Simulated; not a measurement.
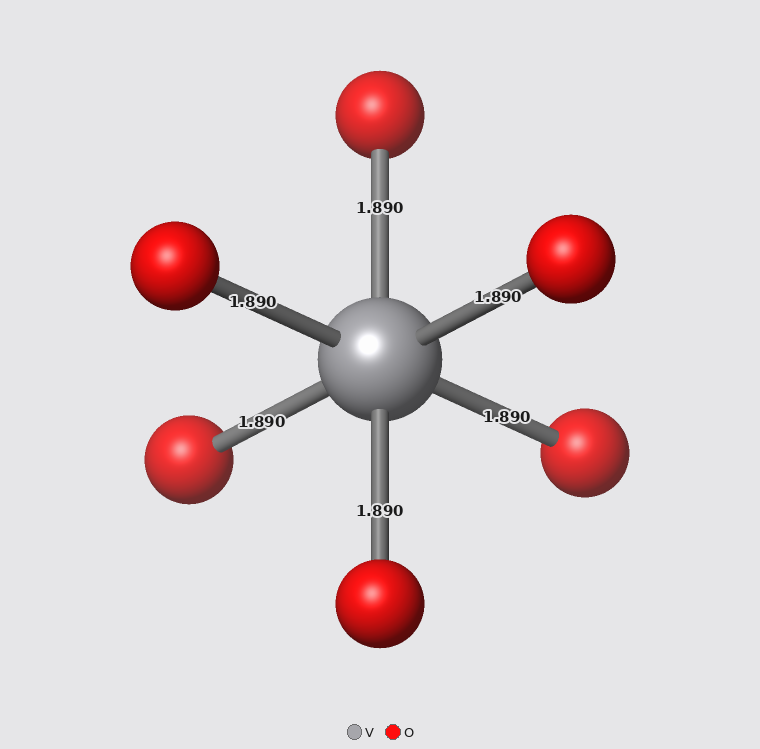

The surroundings of site V1 (at 0.000, 0.000, 0.000) in LaVO₃ in space group Pm-3m, with bond lengths in Å.

Origin of the cell: the end point of a relaxation (final pressure about 20 GPa) with the program, DFT, PAW plane waves, pbe; the starting structure was generated, so it need not be a known form of this composition.

```
V O La
1.0
     3.77940    0.00000    0.00000
     0.00000    3.77940    0.00000
     0.00000    0.00000    3.77940
V O La
1 3 1
Direct
  0.00000 0.00000 0.00000
  0.50000 0.00000 0.00000
  0.00000 0.50000 0.00000
  0.00000 0.00000 0.50000
  0.50000 0.50000 0.50000
```

Bond valence s = exp((R0 − d)/b), R0 fitted to published crystal structures with b = 0.37 Å; R0 in Å: V3+–O 1.741.

### Calculate the bond-valence sum of V1 from the bonds drawn.

6 × 0.669 = 4.01 v.u., against a formal valence of 3: overbonded (bonds short for this ion) by 1.01.

Further R0 (Å): La3+–O 2.164.

### And over the whole structure?

```
site              x, y, z  formal valence  bond-valence sum  difference
  V1  0.000, 0.000, 0.000              +3              4.04        1.04
  O1  0.500, 0.000, 0.000              −2              2.37        0.37
 La1  0.500, 0.500, 0.500              +3              3.07        0.07
```

These sums include all anions within 5 Å. The global instability index (root mean square of the differences over all atoms) is 0.55 v.u.: above 0.2, which by the usual rule of thumb marks a strained structure, or a parameter that doesn't suit the bond. Cells relaxed with PBE tend to have slightly long bonds, which would lower such sums; a cell held at other lengths needn't follow.

The run behind this (5 atoms in its input) took 75 s on 2 threads of Arm Neoverse V1, with a peak memory of 0.51 GiB. The command was `dft run input.yaml --threads 2 --pin off --max-ram 4096MiB --backend cpu --events-out ev --progress --plain --runs-dir out`. The host was shared, and the program was a development build.
